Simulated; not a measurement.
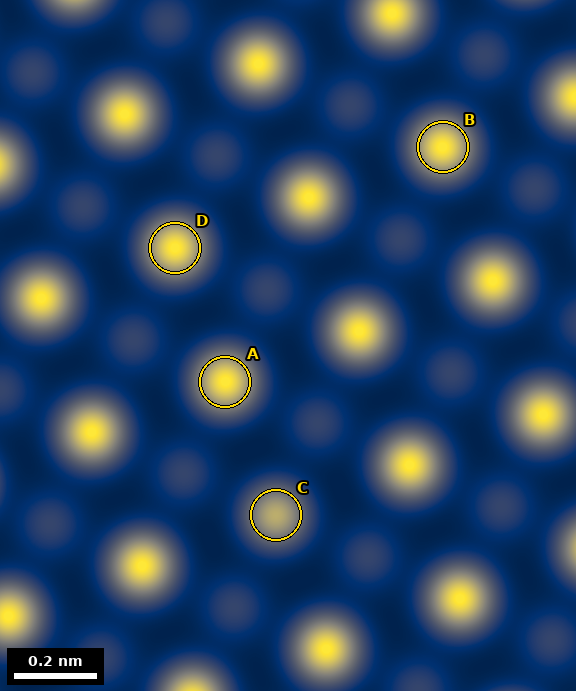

Z-contrast image of EuCl2 (Fm-3m, No. 225) along [001]. The image is simulated as a sum over atoms of Z^1.7, blurred by a 1.30 Å probe (no channelling). The probe carries 15 % of its weight in a tail 2.5 times as wide.

The sample is 4 repeats (27.8 Å) thick. One point defect was put into the perfect crystal, without relaxing the atoms around it. Brightness is counted from the darkest point of the image. Host structure: the end point of a relaxation with the program, DFT, PAW plane waves, r2scan; the starting structure was generated, so it need not be a known form of this composition.

**Which ringed column holds the defect, and does it scatter more or less than its equals?**

C; it scatters less. The column holds 4 atoms (Eu) through the sample, and one Eu atom is missing, so its peak drops to about 75 % of that of its equals.

The run behind this (6 atoms in its input) took 95 s (wall time) on 2 threads (processor not recorded). The command was `dft run input.yaml --threads 2 --pin off --max-ram 4096MiB --backend cpu --events-out ev --progress --plain --runs-dir out`. The program was a development build.
